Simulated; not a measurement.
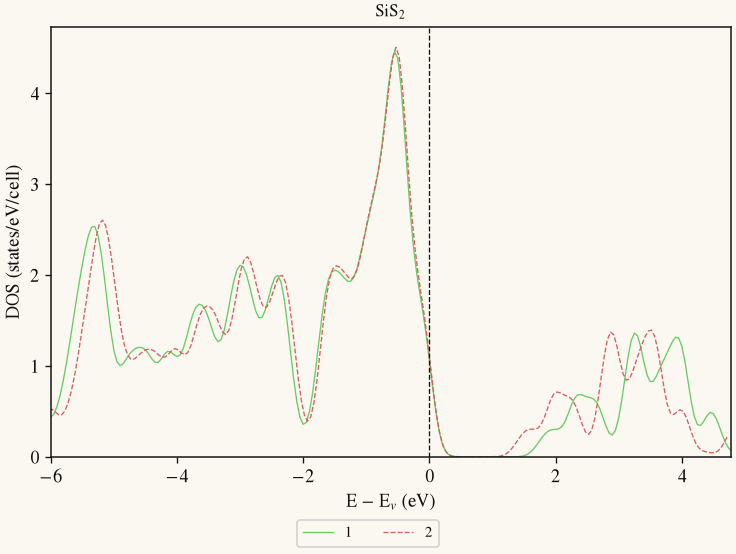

Total densities of states of SiS₂, space group P-3m1, 3 atoms in the cell, 1T (CdI2) bulk type, hydrostatic strain +1.5%, by two methods on the same cell. The curves are built from the levels of the k mesh with Gaussians 0.3 eV wide, which also blur the band edges. Each is counted from its own valence-band top.

> Which curve is which? The methods: r2SCAN, PBE.

1 is r2SCAN; 2 is PBE. r2SCAN gives a gap of 1.76 eV and PBE gives a gap of 1.41 eV.

Settings. r2SCAN: DFT, r2SCAN, plane waves, PAW, no spin polarisation, 12×12×4 k mesh, 500 eV cutoff. PBE: DFT, PBE, plane waves, PAW, no spin polarisation, 12×12×4 k mesh, 420 eV cutoff, Fermi-Dirac smearing of 0.02 eV.

Wall times with 3 atoms in the input: PBE single point, 1 s; r2SCAN single point, 2.3 s. They ran on 4 threads of Arm Neoverse V2. This isn't a like-for-like benchmark. The hosts were shared, and the program was a development build.
